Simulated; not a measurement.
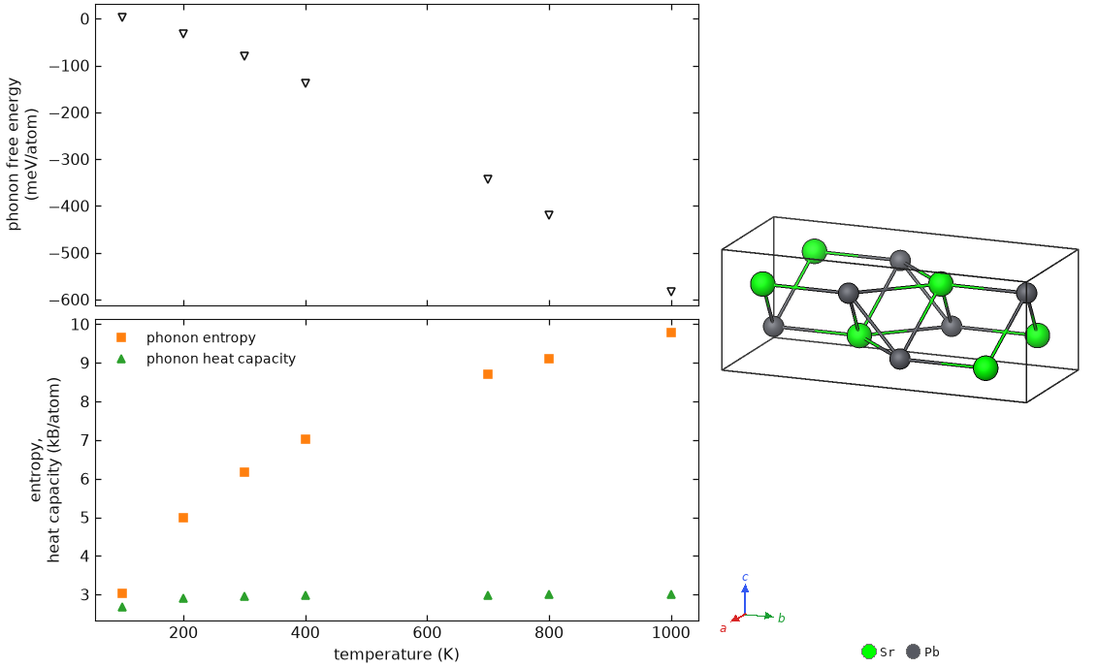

The plot gives the computed phonon free energy, phonon entropy and phonon heat capacity against temperature for SrPb, space group Cmcm (No. 63) (cell built by us, not taken from a database). The conventional cell is drawn beside the plot.

Structure:
```
Sr Pb
1.0
     2.51518   -6.08764    0.00000
     2.51518    6.08764    0.00000
     0.00000    0.00000    4.62299
Sr Pb
2 2
Cartesian
  2.5152 -4.4573 1.1557
  2.5152 4.4573 3.4672
  2.5152 -1.0274 1.1557
  2.5152 1.0274 3.4672
```

Computed with an electronic-structure code: plane-wave density functional theory, PAW datasets, Gaussian smearing 0.15 eV: harmonic lattice thermodynamics at fixed volume from displacements in the supercell given; kB is Boltzmann's constant. Level: PBEsol, no spin polarisation.

| setting | value |
| --- | --- |
| PAW set | soft_2 |
| wave cutoff | 420 eV |
| k mesh of unit cell | 8×8×8 |
| supercell | (2, 2, 2) |

The points at temperature 500 K, 600 K and 900 K are left out of the plot. What values does the calculation give there?

```tsv
temperature (K)	phonon free energy (meV/atom)	phonon entropy (kB/atom)	phonon heat capacity (kB/atom)
500	-202	7.699	2.985
600	-271	8.244	2.990
900	-500	9.457	2.995
```

Limits of the calculation: a metal or a gap under 0.1 eV, low and unstable modes depend on mesh and smearing.

Run time: the PBEsol phonon run behind this took 23 min of wall time on 4 threads of Arm Neoverse V2, with a peak memory of 7 GiB. Command: `dft run input.yaml --threads 4 --pin off --max-ram 8192MiB --backend cpu --events-out ev --progress --plain --runs-dir out`. The host was shared, and the program was a development build.
